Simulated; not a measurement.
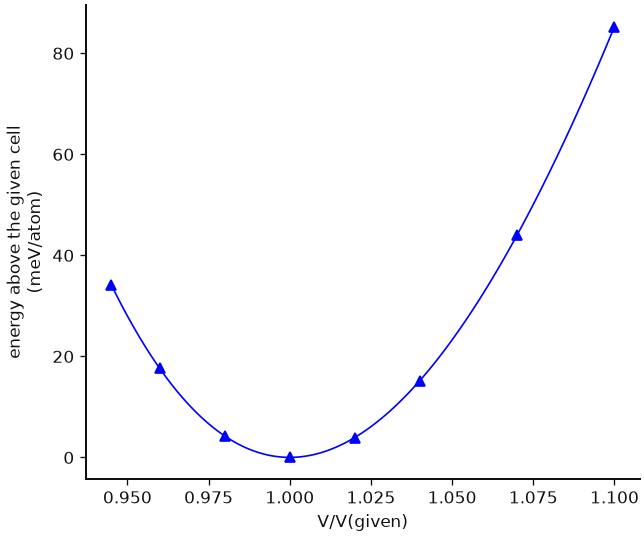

The figure shows the energy above the given cell against V/V(given).

Calculation: plane-wave density functional theory, PAW datasets, Gaussian smearing 0.05 eV: equation of state, the given cell scaled in volume with shape and atoms relaxed at each volume; third-order Birch-Murnaghan fit. Level: PBE, no spin polarisation.

For which of these solids was it computed?
A. YS, P6_3mc (No. 186), 28.7 Å³/atom
B. YbSi, Pm-3m (No. 221), 21.4 Å³/atom
C. WO₃, Pm-3m (No. 221), 14.0 Å³/atom

Answer. C, WO₃: energy above the given cell from 0.00 meV/atom to 85.30 meV/atom, V0 14 Å³/atom, B0 233 GPa. The others give: YbSi, energy above the given cell from 0.00 meV/atom to 31.26 meV/atom, V0 21.37 Å³/atom, B0 52.6 GPa; YS, energy above the given cell from 0.00 meV/atom to 43.68 meV/atom, V0 28.75 Å³/atom, B0 54.5 GPa.

For WO₃, limits of the calculation: a displaced or strained cell of this compound lies below its relaxed cell.

Wall times, where recorded: PBE single point (17 runs, 2 to 4 atoms), 0.98 to 51 s each; PBE fixed-volume relaxation (7 runs, 4 atoms), 13 to 32 s each. They ran on 2 threads of Arm Neoverse V1 or Arm Neoverse V2. This isn't a like-for-like benchmark. The hosts were shared with other jobs. The program was a development build.
